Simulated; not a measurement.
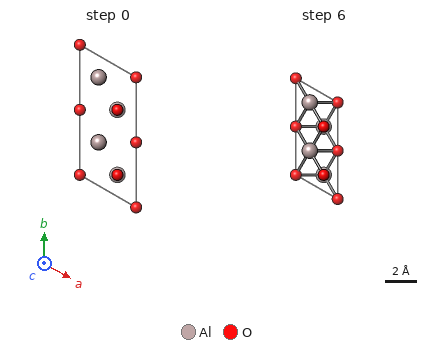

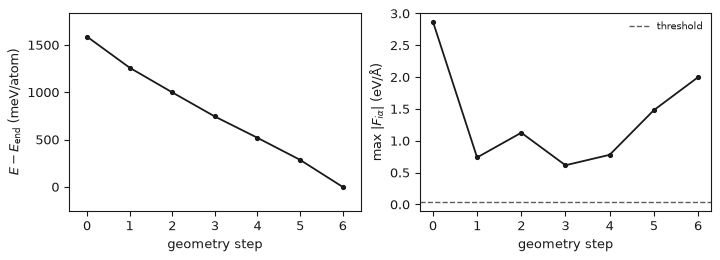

First and last geometry of a relaxation of a free-standing layer of Al2O3 (a generated structure, set up in P-3m1) (coarse preliminary run), with the history of the run. A ball-and-stick model of the 1 × 2 repeat of the cell, outlined in the plane, without the vacuum, seen along the c axis.

The calculation used DFT PBE, scalar-relativistic, plane waves, PAW. Settings: plane-wave cutoff 420 eV; k-point mesh 6 × 6 × 1; occupations gaussian; smearing width 0.1 eV; no spin polarisation; cell and atoms relaxed; force threshold 0.04 eV/Å; at most 70 steps.

**Did the run converge, and what did it change?**

The run failed before the relaxation converged. The largest moves, 0.65 Å, are those of O atoms. By element the largest moves are O 0.65 Å, Al 0.13 Å. In the plane the drawn cell goes a 4.223 → 3.136 Å (−25.7 %), b 8.446 → 6.271 Å (−25.7 %). Some distances before and after: Al–O 1.832 → 2.612 Å, Al–O 2.438 → 1.887 Å, Al–O 2.602 → 2.088 Å. New bonds form, among them: Al–O (2.44 → 1.89 Å), Al–O (2.60 → 2.09 Å). Bonds break, among them: Al–O (1.83 → 2.61 Å). After 6 geometry steps the energy has fallen by 1589 meV per atom. Largest force component: 2.9 eV/Å at the start, 2 eV/Å at the end. The program noted that it reset the height of the cell.

Time and hardware: the PBE cell relaxation behind this (5 atoms in its input) lasted 56 s of wall time on one thread of Intel Xeon Platinum 8259CL (Skylake/Cascade Lake), with a peak memory of 0.64 GiB. Launch command: `dft run input.yaml --threads 1 --pin off --max-ram 2048MiB --backend cpu --events-out ev --progress --plain --runs-dir out`. The host was shared with other jobs. The program was a development build.
